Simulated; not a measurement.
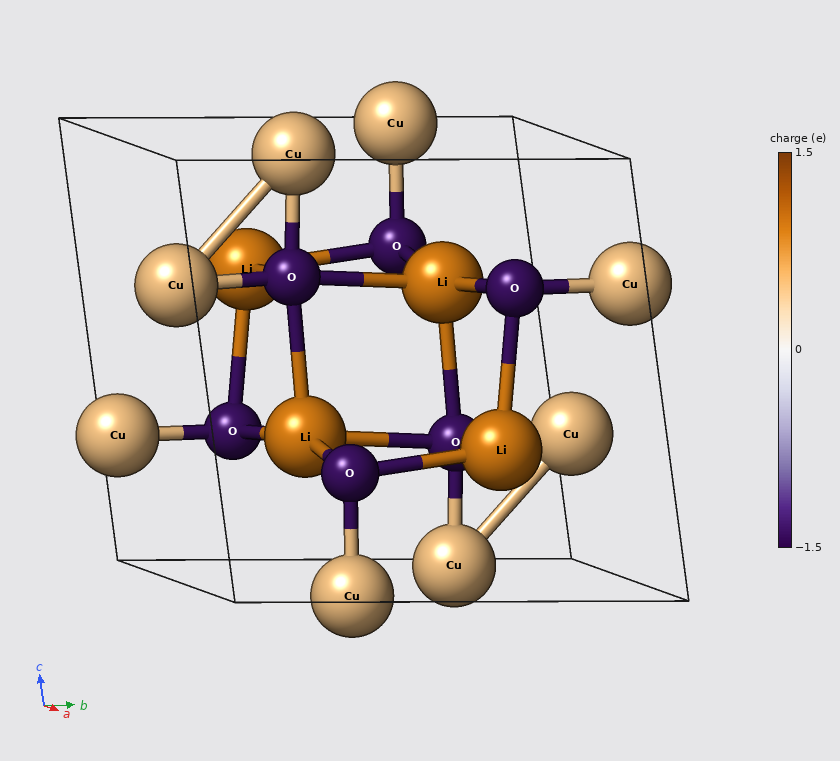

The crystal in a ball-and-stick representation, seen slightly off an axis. The simulation cell is drawn as a box. The atoms of this LiCuO cell are coloured by their Bader charge.

The calculation used DFT, PAW plane waves, PBE+U, with a cutoff energy of 420 eV, k-grid 5×5×5, Fermi-Dirac smearing of 0.079 eV, U_eff = 2.36 eV on Cu d, U_eff = 4.65 eV on O p, collinear spins. The pressure of the cell is 23 GPa.

Interpret the colouring.

Most positive: Li; most negative: O. Charges: about Li +0.9 e; Cu +0.5 e; O -1.4 e.

Where the cell comes from: a generated cell, made by putting these elements into a known structure type (the compound may or may not exist in this form). No relaxation was applied. A calculation with the program used it as input.

At this level of theory the cell isn't at rest (compressed, at 23 GPa and force components up to 6.7 eV/Å), so its distances can differ from those at equilibrium, the more so the softer the solid.

The run behind this (12 atoms in its input) took 87 s of wall time on 2 threads (processor not recorded). The program was a development build.
